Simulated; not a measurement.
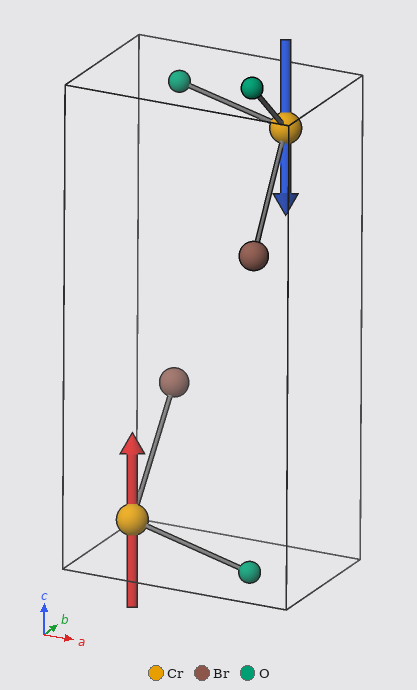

Drawn in the ball-and-stick manner and seen slightly off an axis. One simulation cell is framed, with atoms on its boundary repeated. Arrows are the site magnetic moments above 0.25 μB (those induced on non-metal atoms are left out); longer means larger, and red and blue are up and down (without spin-orbit coupling the axis itself is arbitrary).

This is the lowest state found for CrBrO. Level of theory and settings: DFT, PAW plane waves, r2SCAN, 500 eV cutoff, k-grid 5×6×2, cold smearing of 0.23 eV, collinear spins.

**How are the moments ordered?**

Antiferromagnetic (within this cell). Site moments: 1 Cr +2.3 μB and 1 Cr −2.3 μB. The net spin moment of the whole cell is 0.0 μB.

Note that this is a known structure type with the cell strained and the atoms shaken on purpose, and that it hasn't been relaxed. It was the input of a calculation with the program.

At this level of theory the cell isn't at rest (force components up to 1.9 eV/Å), so its distances can differ from those at equilibrium, the more so the softer the solid, and its magnetic state may change on relaxation.

Cost: the run behind this (6 atoms in its input) took 2.2 min on one thread (processor not recorded). The program was a development build.
